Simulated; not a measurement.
## Single-point calculation of W

- system: W (slab, 5 atoms in the cell)
- method: DFT PBE, scalar-relativistic, plane waves, PAW, no spin polarisation

It belongs to a series of runs on one base structure; here: (1 1 0) slab cut from the bulk. Figures and captions count atoms from 1; the log counts them from 0 in places.

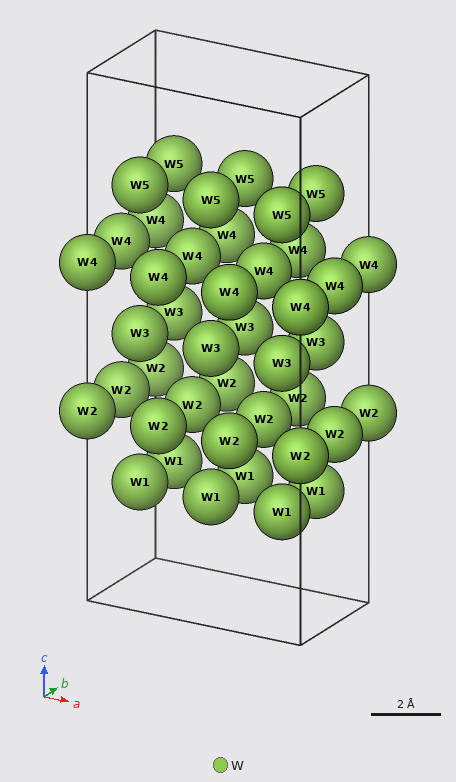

Fig. 1: The input geometry (spheres-only view of the 3 × 2 repeat of the cell, with the vacuum cut short, seen slightly off an axis; atoms are numbered from 1 in the order of the input).

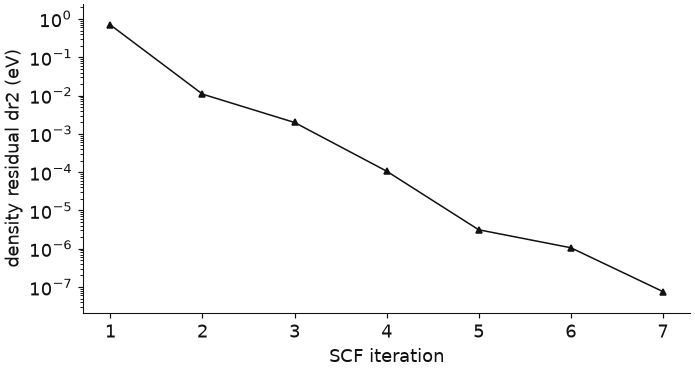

Fig. 2: Convergence of the self-consistent field: density residual dr2 against the SCF iteration. The residual falls at every step.

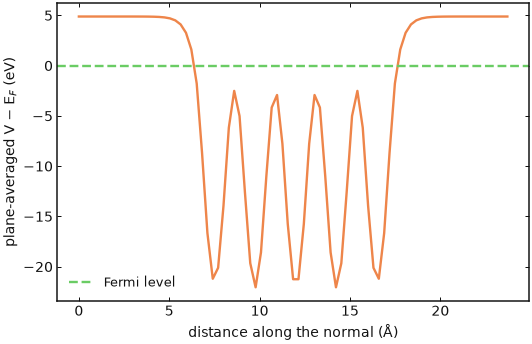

Fig. 3: Plane average of the electrostatic potential energy of an electron across the cell, from the Fermi level. The vacuum level lies 4.89 eV above the Fermi level.

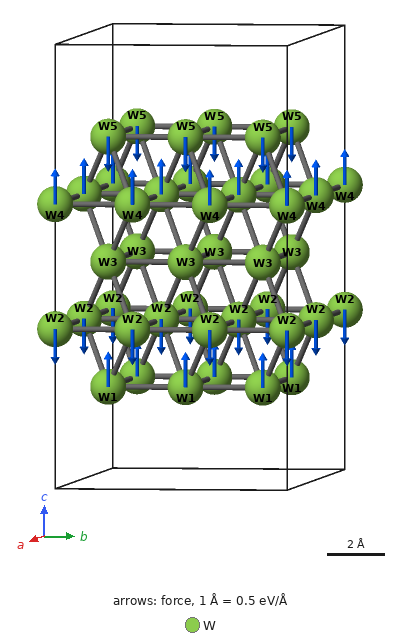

Fig. 4: Forces on the atoms as blue arrows (ball-and-stick view of the 2 × 3 repeat of the cell, with the vacuum cut short, seen slightly off an axis; atoms are numbered from 1 in the order of the input). The largest act on W2, W4 (0.65 eV/Å); W1, W5 (0.64 eV/Å). The geometry is not a stationary point of this energy.

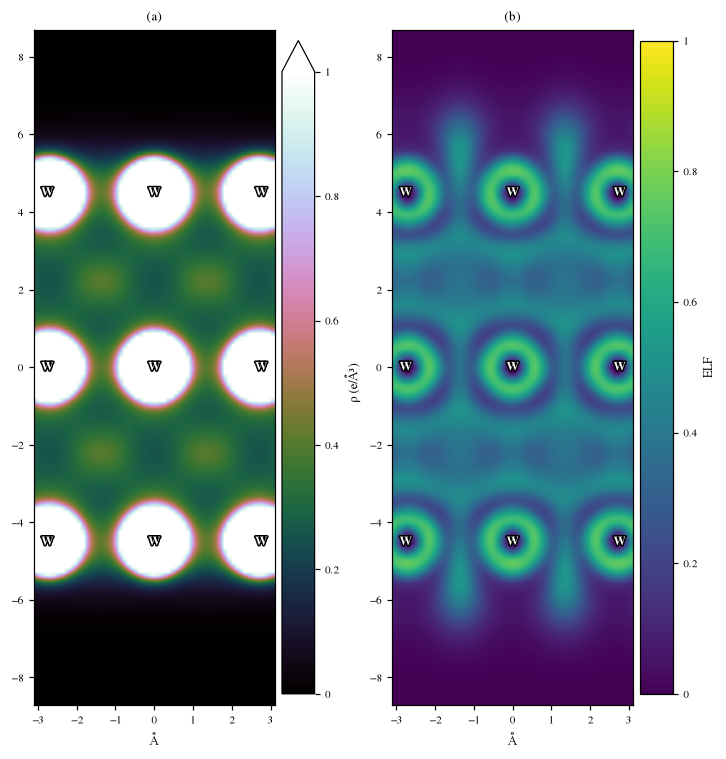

Fig. 5: (a) valence electron density; (b) ELF on the (010) plane of the calculation cell, a cut from vacuum to vacuum. The section cuts through W sites. W–W (2.76 Å): ρ is about 0.42 e/Å³ halfway; the ELF is about 0.40 at the midpoint, as expected for metallic bonding. The density dies away to nearly zero in the vacuum. The strong features right at W lie inside the PAW spheres (semicore, d or f shells) and say nothing about bonding. The fields are those of the smooth PAW valence density.

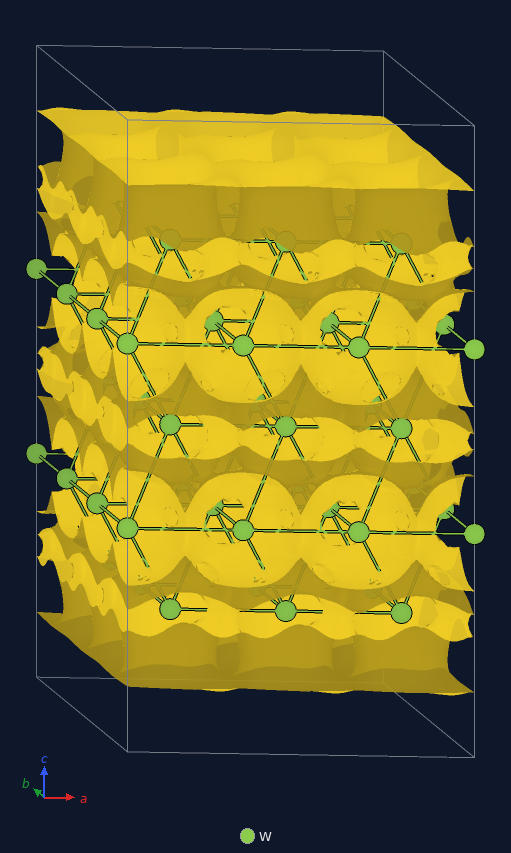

Fig. 6: Isosurface of the electron localisation function at 0.4 (yellow), seen slightly off an axis. Core shells and regions of very low density are left out. Sticks mark near contacts. Counts are for one cell; the picture repeats the cell along the surface.  Values along some short contacts: W–W (2.76 Å): the ELF is about 0.40 at the midpoint (nearly free electrons, as in a simple metal).

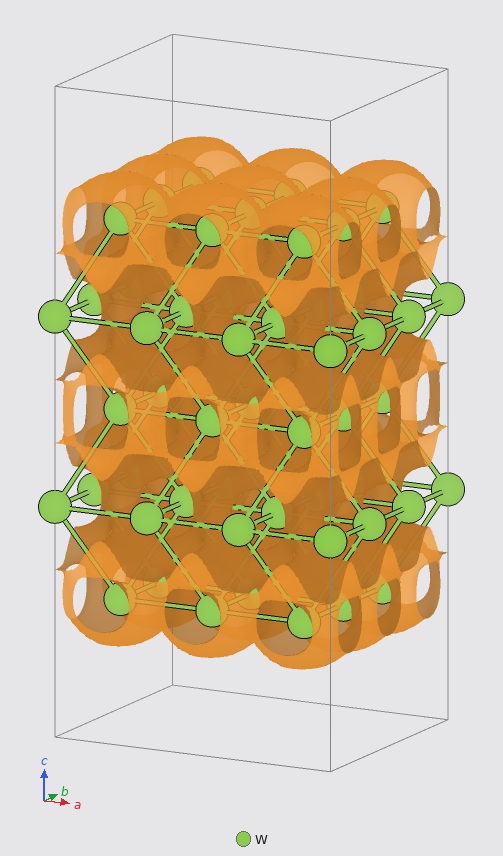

Fig. 7: Isosurface of the valence charge density (pseudo) at 0.3 e/Å³ (orange), seen slightly off an axis. Sticks mark near contacts. At this value the density is joined into sheets; it holds about 90 % of the electrons treated as valence (semicore included). On the grid the lowest density along these lines, outside the cores, is 0.42 e/Å³ (W–W, 2.76 Å).

The input that produced these results follows, with the program's output.

Input file
```yaml
crystal:
  lattice:
    - [2.7570339078, 0.0, 0.0]
    - [-0.9190113026, 2.5993564963, 0.0]
    - [0.0, 0.0, 24.004435037]
  atoms:
    - { symbol: W, position: [0.5, 0.5, 0.3124422628] }
    - { symbol: W, position: [0.0, 0.0, 0.4062211314] }
    - { symbol: W, position: [0.5, 0.5, 0.5] }
    - { symbol: W, position: [0.0, 0.0, 0.5937788686] }
    - { symbol: W, position: [0.5, 0.5, 0.6875577372] }
basis:
  ecutwfc: 420
kpoints:
  mp_grid: { grid: [13, 13, 1] }
hamiltonian:
  xc: pbe
scf:
  occupations: { method: gaussian, width: 0.1 }
output:
  forces: true
  eigenvalues: true
  write_density: true
  write_potential: true
  elf: true
  volumetric_format: npy
efield:
  axis: 3
  dipole_correction: true
  ramp_width: 0.04
```

Launched with:
```bash
dft run input.yaml --threads 2 --pin off --max-ram 5632MiB --backend cpu --events-out ev --progress --plain --runs-dir out
```

What the program printed
```
Engine: dft, aarch64-unknown-linux-gnu
Pseudopotentials: kind: paw
Pseudopotential: W, paw, valence charge 14, recommended cutoff 420 eV (normal), W.paw
Functional definition: PBE
  parameter kappa = 0.804
  parameter beta = 0.06672455060314922
  exchange = pbe_x(kappa = kappa, mu = beta*pi^2/3)
  correlation = pbe_c(beta = beta)
Crystal: 5 atoms, lattice volume = 172.028 Å³
Basis set: ecut = 420 eV, 3415 PW (Γ), exchange–correlation on 40×40×324 points (8 copies of the dense FFT grid, shifted against one another)
Bands: 42, of which v1, the nominal top of the filled ones, is band 35 counted from 1 (34 counted from 0)
Symmetry: 4 space group operations
k-points: 49 of 169
Non-local potential: W, projectors of the file, l = 0: 3, l = 1: 2, l = 2: 2, l = 3: 1
PAW form: soft (Blöchl's): semilocal exchange-correlation on the pseudo side does not see the compensation charge
PAW one-centre angular grid: W, 590 points (default); XC on 64 Gauss nodes
Initial density: superposition of atomic densities (neutral atoms: chi_scale 0, normalization atom), corrected by the library's trained network
Initial wavefunctions: pseudopotential atomic-orbital guess
Functional: x = pbe(κ = 0.804, μ = 0.2195149727645171), c = pbe(β = 0.06672455060314922)
SCF iter   1: F=—  HF=-51921.172833 eV  |F-HF|=—  |Δ(HF+E_count)|=         —  Δρ=6.48e-3  dr2=6.99e-1  ethr=1.77e-3  p=0.000 e·Å  D=3.36e-13 V/Å  ΔV_dip=-0.00 eV  dr2_dipole=1.99e-6  V_vac-E_F(+/−)=5.02/5.02 eV  ⟨swp⟩=8.1  Hψ=9679  notcnv=0
efield: sawtooth ramp at fractional position 0.9800 (placed from the atoms, in the widest stretch of the axis that holds none; the zero of the levels goes with the place), width 0.0400; the density the first Hamiltonian is built on has a dipole p = 0.000 e·Å; the dipole correction subtracts the counter field D = 3.36e-13 V/Å, which shifts the + side's vacuum level by -0.00 eV against the − side's; the planar-averaged density in the ramp window peaks in size at 3.3e-5 e/Å³
preconditioner: auto → LDOS  [metal: Δε(μ)=0.026 eV  Ē_g=4.652 eV  σ=0.100 eV  W_gap=0.14  n_scr=16 (ndim 8)  ℏωp=15.5 eV  f_vac=0.463  D(μ)=4.21/eV (n_scr^D=16)  β→1.0]
SCF iter   2: F=—  HF=-51921.148940 eV  |F-HF|=—  |Δ(HF+E_count)|=   2.39e-2  Δρ=2.11e-3  dr2=1.09e-2  ethr=9.99e-4  p=-0.000 e·Å  D=-2.84e-5 V/Å  ΔV_dip=0.00 eV  dr2_dipole=1.16e-6  V_vac-E_F(+/−)=4.90/4.90 eV  ⟨swp⟩=2.0  Hψ=2632  notcnv=0  defer=30
SCF iter   3: F=—  HF=-51921.147309 eV  |F-HF|=—  |Δ(HF+E_count)|=   1.63e-3  Δρ=5.90e-4  dr2=1.98e-3  ethr=1.56e-5  p=-0.000 e·Å  D=-6.43e-6 V/Å  ΔV_dip=0.00 eV  dr2_dipole=9.66e-8  V_vac-E_F(+/−)=4.90/4.90 eV  ⟨swp⟩=3.3  Hψ=3811  notcnv=0  defer=30
SCF iter   4: F=—  HF=-51921.147160 eV  |F-HF|=—  |Δ(HF+E_count)|=   1.49e-4  Δρ=1.47e-4  dr2=1.06e-4  ethr=2.83e-6  p=-0.000 e·Å  D=-2.18e-6 V/Å  ΔV_dip=0.00 eV  dr2_dipole=1.33e-9  V_vac-E_F(+/−)=4.89/4.89 eV  ⟨swp⟩=2.1  Hψ=2683  notcnv=0  defer=30
SCF iter   5: F=—  HF=-51921.147159 eV  |F-HF|=—  |Δ(HF+E_count)|=   4.07e-7  Δρ=3.70e-5  dr2=3.12e-6  ethr=1.51e-7  p=-0.000 e·Å  D=-6.61e-7 V/Å  ΔV_dip=0.00 eV  dr2_dipole=1.43e-12  V_vac-E_F(+/−)=4.89/4.89 eV  ⟨swp⟩=2.7  Hψ=2964  notcnv=0  defer=30
SCF iter   6: F=—  HF=-51921.147147 eV  |F-HF|=—  |Δ(HF+E_count)|=   1.26e-5  Δρ=1.29e-5  dr2=1.06e-6  ethr=4.46e-9  p=-0.000 e·Å  D=-6.10e-8 V/Å  ΔV_dip=0.00 eV  dr2_dipole=9.75e-14  V_vac-E_F(+/−)=4.89/4.89 eV  ⟨swp⟩=3.3  Hψ=3763  notcnv=0  defer=10
SCF iter   7: F=-51921.147147 eV  HF=-51921.147147 eV  |F-HF|=1.33e-8  |Δ(HF+E_count)|=   9.53e-8  Δρ=4.02e-6  dr2=7.60e-8  ethr=1.43e-10  p=0.000 e·Å  D=5.16e-8 V/Å  ΔV_dip=-0.00 eV  dr2_dipole=3.95e-12  V_vac-E_F(+/−)=4.89/4.89 eV  ⟨swp⟩=18.1  Hψ=19895  notcnv=0
SCF 1 converged in 7 iterations: F = -51921.147147 eV  dr2 = 7.60e-8
  greatest PAW one-centre occupation: 1.000 electrons in one spin orbital (limit 2), on the W atom at site 4 (counted from 0), in its partial waves of l = 0
WARN: The output density's exchange-correlation potential varies sharply where the density is thin. Do not read a vacuum level from v_tot or v_xc, or from such a field of the output density. On a cell that repeats whose density bears no net charge and no dipole along the vacuum's axis use v_es (v_loc + v_h of the components); under efield.dipole_correction with no amplitude use v_es + v_field, which holds any external_charges[].barrier, or the levels of the report's work_function block, which leave it out; under a non-zero efield.amplitude the vacuum is tilted and has no level; on a cell that repeats and bears such a dipole with no correction it is tilted too, and efield.dipole_correction with no amplitude gives each side of its ramp a level where efield: is served; in a cell that repeats whose density bears a net charge (total_charge, or a fill off its count) it is curved and has none; of a slab under crystal.periodic whose density bears no net charge use v_es, which has a level on each side, short of where the two are joined; of another it falls or rises all the way out and has none; of a slab beside external_charges read slab_vacuum_level instead, which it has where they leave it neutral. The grid or the basis barely resolves most such structure, and the values can differ between equally converged runs; as a rule a tighter scf.convergence.dr2_threshold does not remove it. Where the density itself ripples (under the LDA too) a higher basis.ecutwfc lessens it. The files hold the spikes' plane waves up to the density's cutoff. Files: v_tot_of_output_density and the like, and their columns of v_z.tsv (output.write_potential); v_xc_of_output_density and the like, and their columns of v_comp_z.tsv (output.write_potential_components). Measured: with its Gaussian average of σ = 0.25 Å subtracted twice, the exchange-correlation potential is over 0.1 eV at 376 of the grid points where the equally averaged density (valence and model cores) is under 1e-3 e/Å³, and 1.36 eV at the most among them, at an averaged density of 6.6e-8 e/Å³. The input density's (outcome.potential() and, of a run that writes arrays, v_tot and v_xc) is over 0.1 eV, so measured, at 115 points of its own thin density, 0.154 eV at the most. See output.write_potential in the manual, Limitations
SCF converged after 7 iterations
Free energy (F): -51921.147147 eV
Harris-Foulkes:  -51921.147147 eV  (|F-HF|=1.33e-8)
Internal energy: -51921.129187 eV  (E = F + TS)
E sigma→0 (E₀):  -51921.138167 eV
Entropy (-TS):   -0.017960 eV (-3.592 meV/atom)
Fermi energy:    7.887242 eV
Dipole field:    D = -0.000003 V/Å  (p = -0.000003 e·Å, saw-weighted, corrected)
Work function:   Φ+ = 4.8901 eV   Φ− = 4.8900 eV
Levels:          The Fermi level and band energies are counted from a zero that moves with the ramp; work functions are not
--- Per-component energies (eV) ---
  E_band       = -1428.462509
  E_kinetic    = 2237.818430
  E_local      = -74357.480972  (includes V_loc(G=0)·N_el)
  E_nonlocal   = 4.270486
  E_hartree    = 36248.594680
  E_xc         = -1328.756359
  E_vxc        = -1186.074682  (∫ρ·V_xc dr)
  E_paw        = -42811.923611  (= ΣΔE_a)
  E_vpaw       = -624.129905  (= ΣTr[D̂ρ^β])
  E_aug_tail   = -0.000310  (compensation charges beyond the density's cutoff)
  E_efield     = 0.000000  (sawtooth field / dipole correction)
  E_vefield    = 0.000000  (∫n·V_field dr)
  E_ewald      = 28086.348468
  E_smearing   = -0.017960  (= −TS)
  E_closure    = 0.000000  (closes the sum)
  Σ components = -51921.147147   (vs F -51921.147147, Δ=0.00e0)
--- Forces (eV/Å), atoms counted from 1 ---
  atom   1  W      0.00000000     0.00000000     0.63583469
  atom   2  W      0.00000000    -0.00000000    -0.64578722
  atom   3  W      0.00000000     0.00000000     0.00000015
  atom   4  W      0.00000000     0.00000000     0.64578783
  atom   5  W     -0.00000000    -0.00000000    -0.63583497
  max |Σ_I F_I| component: 4.80e-7 eV/Å
--- Band table (eV; the first three rows and the last of 49) ---
  k-point 0: bands = ["-66.2914", "-66.2668", "-66.1898", "-66.0707", "-66.0703", "-31.0422", "-30.8167", "-30.5021", "-30.2885", "-30.2084", "-30.1921", "-30.0099", "-29.9861", "-29.9675", "-29.9673", "-29.9241", "-29.8284", "-29.8208", "-29.6652", "-29.6652", "-1.3113", "-0.2359", "1.0624", "1.8288", "1.8517", "4.4927", "4.9730", "5.6516", "6.2007", "6.2290", "6.4479", "6.5351", "6.6290", "6.6530", "7.0149", "7.7147", "8.1049", "8.4268", "9.4758", "9.6253", "9.7223", "9.8184"]
  k-point 1: bands = ["-66.2865", "-66.2629", "-66.1872", "-66.0675", "-66.0671", "-31.0238", "-30.8112", "-30.5198", "-30.3065", "-30.2382", "-30.1945", "-30.0172", "-30.0095", "-29.9925", "-29.9921", "-29.9490", "-29.8488", "-29.8443", "-29.6912", "-29.6911", "-1.1072", "-0.0440", "1.2560", "2.0352", "2.0622", "4.5384", "5.0022", "5.6691", "6.0179", "6.2128", "6.2656", "6.4526", "6.4949", "6.7813", "7.1919", "7.4785", "8.0709", "8.3162", "9.3138", "9.4380", "9.7503", "9.7864"]
  k-point 2: bands = ["-66.2730", "-66.2522", "-66.1800", "-66.0586", "-66.0583", "-30.9718", "-30.8019", "-30.5808", "-30.3790", "-30.3221", "-30.2144", "-30.0937", "-30.0843", "-30.0389", "-30.0378", "-29.9655", "-29.9422", "-29.9054", "-29.7311", "-29.7303", "-0.5315", "0.4772", "1.7555", "2.5905", "2.6141", "4.6336", "5.0348", "5.6150", "5.7179", "5.7767", "6.1099", "6.2619", "6.2621", "6.8671", "7.1762", "7.4473", "7.7969", "8.8013", "9.1815", "9.2672", "9.5760", "9.6760"]
  k-point 48: bands = ["-66.1730", "-66.1569", "-66.0904", "-65.9674", "-65.9673", "-31.1081", "-31.0147", "-30.8575", "-30.7350", "-30.7094", "-30.6454", "-30.6436", "-30.6230", "-30.5465", "-30.4211", "-30.3223", "-30.2365", "-30.2249", "-30.1201", "-29.9667", "2.0111", "2.4191", "2.4888", "2.7330", "3.3385", "3.3660", "3.6331", "4.6963", "4.7741", "5.9171", "6.3236", "7.6355", "8.3139", "8.3703", "8.7955", "9.3021", "9.7072", "9.7150", "9.7764", "11.6191", "11.8112", "12.4180"]
```

Results in brief

```json
{"quantity": "outcome", "value": "converged"}
{"quantity": "electrons treated", "value": "70"}
{"quantity": "free energy", "value": "−51921.1471 eV"}
{"quantity": "work function, top face", "value": "4.89 eV"}
{"quantity": "work function, bottom face", "value": "4.89 eV"}
{"quantity": "Fermi energy", "value": "7.887 eV"}
{"quantity": "gap on the k-point mesh", "value": "none (metallic)"}
{"quantity": "work function (upper face)", "value": "4.89 eV"}
{"quantity": "largest force (length of the vector)", "value": "0.646 eV/Å"}
{"quantity": "hardware", "value": "2 threads of Arm Neoverse V1, 24 GiB of memory available, shared host"}
{"quantity": "wall time", "value": "26 s (CPU time 51 s)"}
{"quantity": "peak memory", "value": "0.53 GiB"}
```

Notes

Warnings of the run: the exchange-correlation potential is rough where the density is thin. Spin–orbit coupling is left out, which matters for W.
